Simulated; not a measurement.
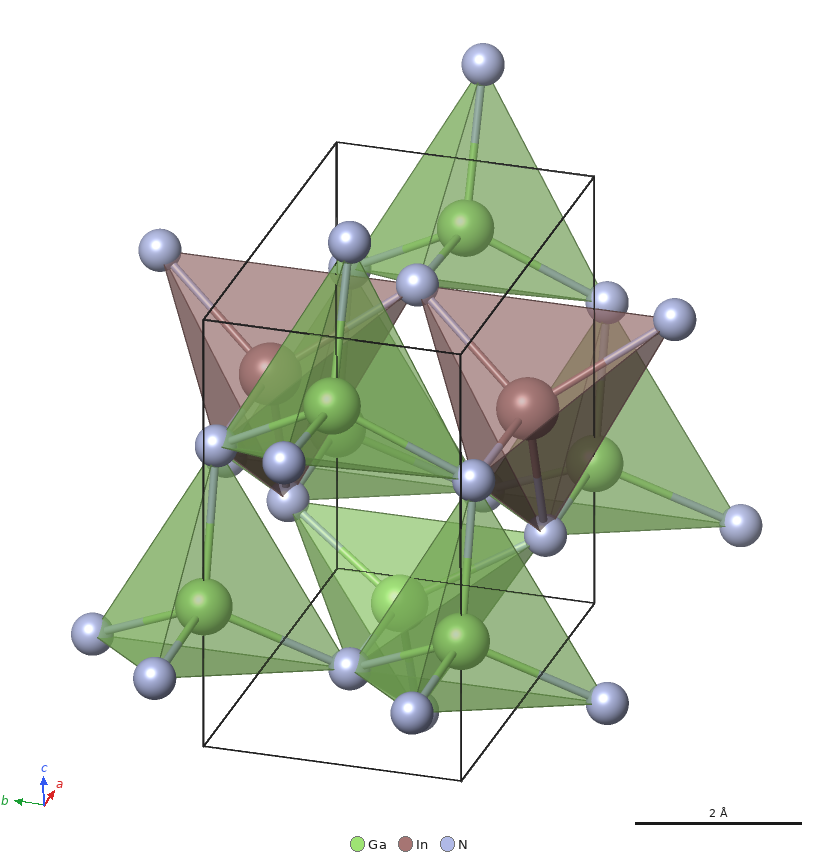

The crystal in a polyhedral representation, seen from a general direction. The parallelepiped is the conventional unit cell. Some neighbours outside the box are added.

InGa$_{3}$N$_{4}$, space group Pm (No. 6), a = 5.32 Å, b = 3.26 Å, c = 5.69 Å, α = 90.00°, β = 90.12°, γ = 90.00°.

The calculation used an electronic-structure code, difference of finished runs, DFT, r2SCAN, plane waves, PAW, with 500 eV cutoff.

Question: Is it conducting or gapped at this level?

Answer: A semiconductor at this level, with a gap of 1.36 eV.

Origin of the cell: a structure type filled with these elements by a generator (whether the compound takes this form wasn't checked). Earlier steps of the study, as a rule a relaxation of our own, may have changed the cell and positions, so they can lie some per cent off the listed ones. The program was used for an electronic-structure calculation on it.
